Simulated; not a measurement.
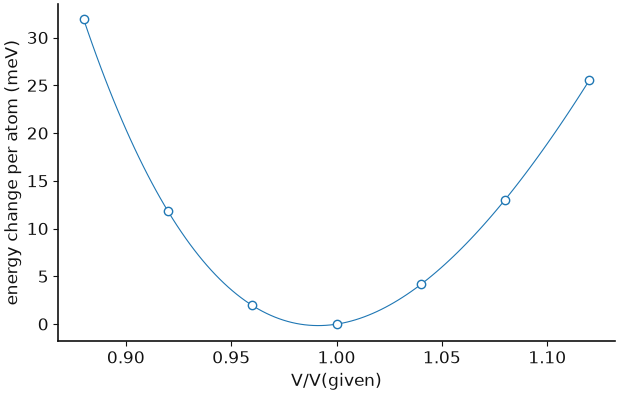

The plot gives the computed energy change per atom against V/V(given).

How it was computed, with an electronic-structure code: plane-wave DFT, scalar-relativistic PAW made under PBE with cores redone for the functional, no dispersion; the given relaxed cell is scaled uniformly, energy at zero smearing counts from the unscaled cell, pressure at the given Fermi-Dirac smearing is positive in compression. Level: PBE, no spin polarisation.

For which of these solids was it computed?
A. Sn, Pm-3m (No. 221), 29.3 Å³/atom
B. Tl, Fd-3m (No. 227), 45.3 Å³/atom
C. Ga, P6_3/mmc (No. 194), 19.0 Å³/atom

Answer. B, Tl: energy change per atom from 0.00 meV to 31.90 meV, V0 44.95 Å³/atom, B0 14.1 GPa. The others give: Ga, energy change per atom from 0.00 meV to 53.52 meV, V0 19 Å³/atom, B0 48.3 GPa; Sn, energy change per atom from 0.00 meV to 84.91 meV, V0 29.46 Å³/atom, B0 46.3 GPa.

Time and hardware: 21 timed runs behind this (PBE equation of state) needed 3.7 to 16 s of wall time each (median 12 s), on one thread (processor not recorded). The program was a development build.
